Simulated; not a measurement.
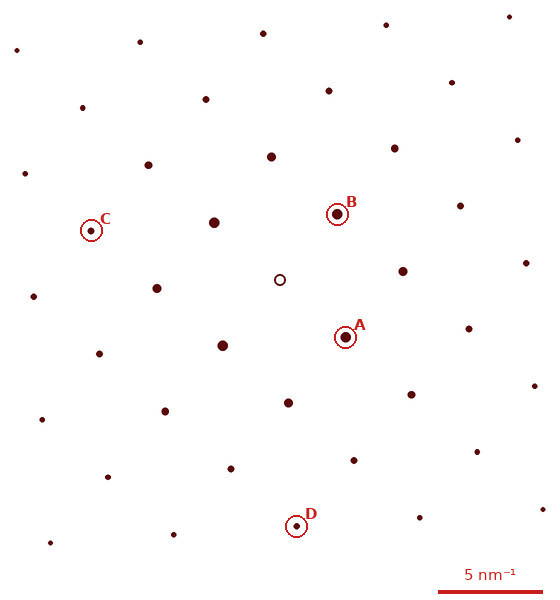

Kinematic zone-axis pattern, calculated for 120 keV electrons with B = 0.5 Å². The zone axis points towards the electron source and the pattern is seen from the source side.

Er, space group I4/mmm (No. 139), a = 3.361 Å, c = 5.032 Å. Structure: coordinates from a relaxation with the program, DFT, LDA (PW92), plane waves (420 eV) with PAW, scalar-relativistic; the starting structure was generated, so it need not be a known form of this composition.

```cif
data_structure
_symmetry_space_group_name_H-M 'I4/mmm'
_symmetry_Int_Tables_number 139
_cell_length_a 3.3614
_cell_length_b 3.3614
_cell_length_c 5.0322
_cell_angle_alpha 90.000
_cell_angle_beta 90.000
_cell_angle_gamma 90.000
_cell_volume 56.86
loop_
_atom_site_label
_atom_site_type_symbol
_atom_site_symmetry_multiplicity
_atom_site_Wyckoff_symbol
_atom_site_fract_x
_atom_site_fract_y
_atom_site_fract_z
_atom_site_occupancy
Er1 Er 2 a 0.00000 0.00000 0.00000 1
```

Spot A is indexed -1 -1 0 and spot B 1 -1 0.

Index the other marked spots.

Answer. C = −2A − B = 1 3 0 (d = 1.063 Å). D = 2A − 2B = -4 0 0 (d = 0.840 Å).

Which zone axis is this?

Answer. The cross product of A and B is parallel to [001]; every spot obeys hu + kv + lw = 0.

The run behind this (2 atoms in its input) needed 85 s of wall time on 4 threads of AMD EPYC (Zen 3), with a peak memory of 0.55 GiB. Command: `dft run input.yaml --threads 4 --pin off --max-ram 8192MiB --backend cpu --events-out ev --progress --plain --runs-dir out`. The host was shared, and the program was a development build.
